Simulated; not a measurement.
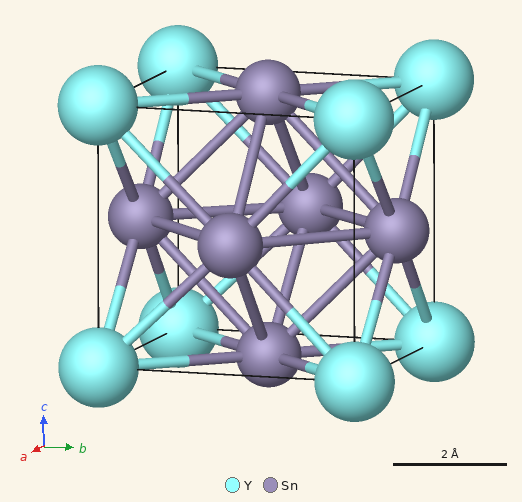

Ball-and-stick drawing of the structure, looking slightly off an axis. Atoms at the boundary of the unit cell (the box) are drawn once for each face, edge or corner they touch.

Cell parameters: a = 4.755 Å, b = 4.733 Å, c = 4.716 Å, α = 90.57°, β = 89.51°, γ = 91.02°.

> Which compound is drawn?

YSn₃. The cell holds 1 Y, 3 Sn, counting shared atoms by their share.

> If the small displacements are ignored, what structure is it?

It is a distorted form of a primitive cubic structure, space group Pm-3m (No. 221) within 0.25 Å: Cu₃Au (L1₂) type.

The model was built from a structure type known for this compound. The cell was then strained or its atoms displaced on purpose. An electronic-structure calculation with the program was run on it.

Run time: the PBE single point behind this (4 atoms in its input) took 37 s on 2 threads of Arm Neoverse V1, with a peak memory of 0.82 GiB. The host was shared with other jobs. The program was a development build.
